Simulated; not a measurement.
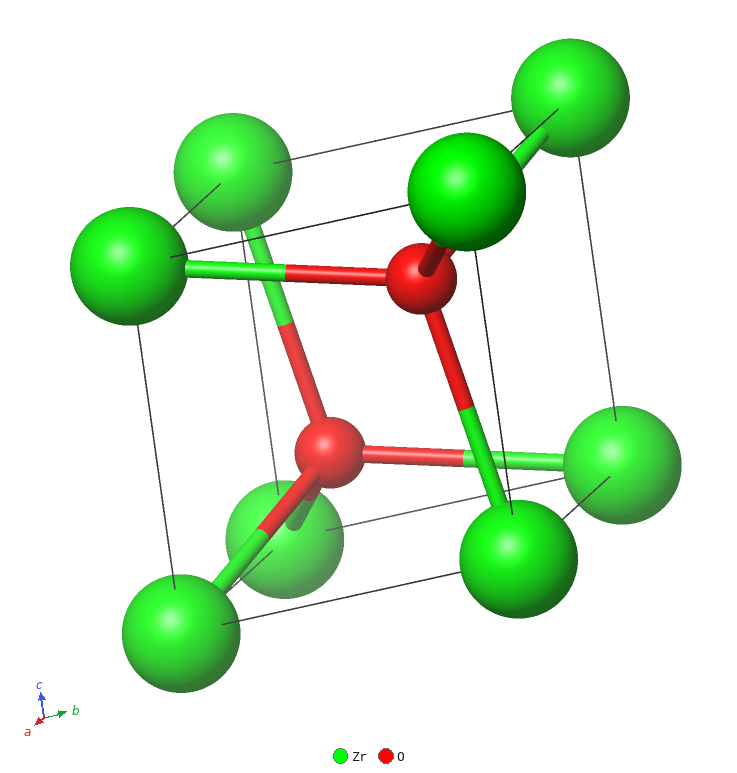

We look at a ball-and-stick model of the crystal slightly off an axis. Lines trace the edges of the simulation cell.

```
CELL_PARAMETERS angstrom
0.00000 2.55795 2.55795
2.55795 0.00000 2.55795
2.55795 2.55795 0.00000
ATOMIC_POSITIONS crystal
Zr 0.00000 0.00000 0.00000
O 0.25000 0.25000 0.25000
O 0.75000 0.75000 0.75000
```

The calculation used DFT PBE, scalar-relativistic, plane waves, PAW, with a kinetic-energy cutoff of 420 eV, k-point mesh 8×8×8, Gaussian smearing of 0.02 eV, no spin polarisation.

List the Bader charges.

Zr +2.63 e; O -1.32 e.

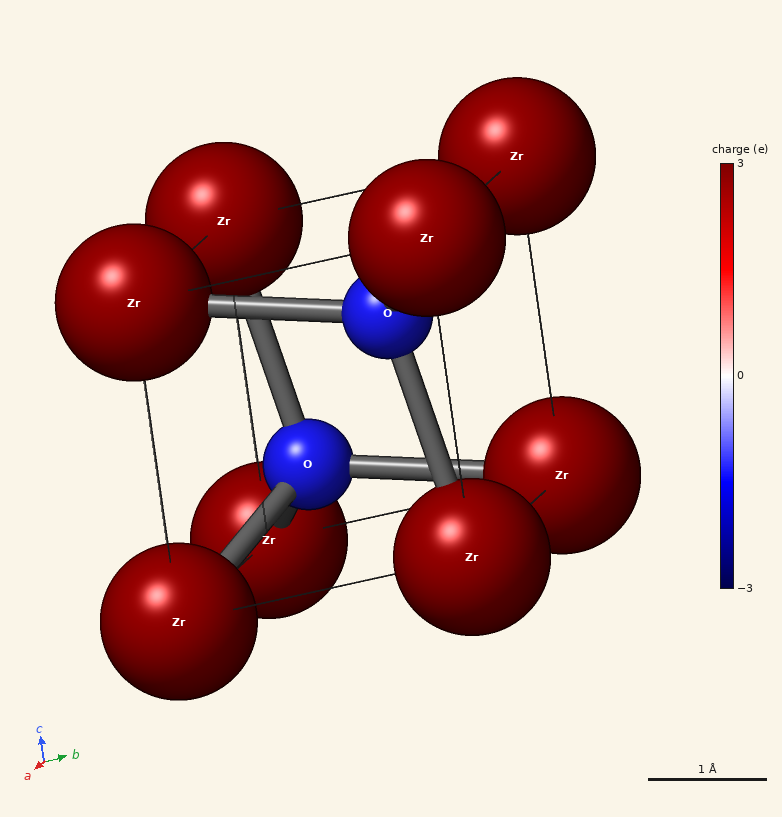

The atoms coloured by those charges.

The structure was taken from a random cell made by a generator, so it need not be a real form of the compound. Earlier steps of the study may have refined or changed the cell and positions. It was the input of a calculation with the program.

Time and hardware: the PBE single point behind this (3 atoms in its input) took 27 s of wall time on one thread of Arm Neoverse N1, with a peak memory of 0.28 GiB. The host was shared, so the time is rough. The program was a development build.
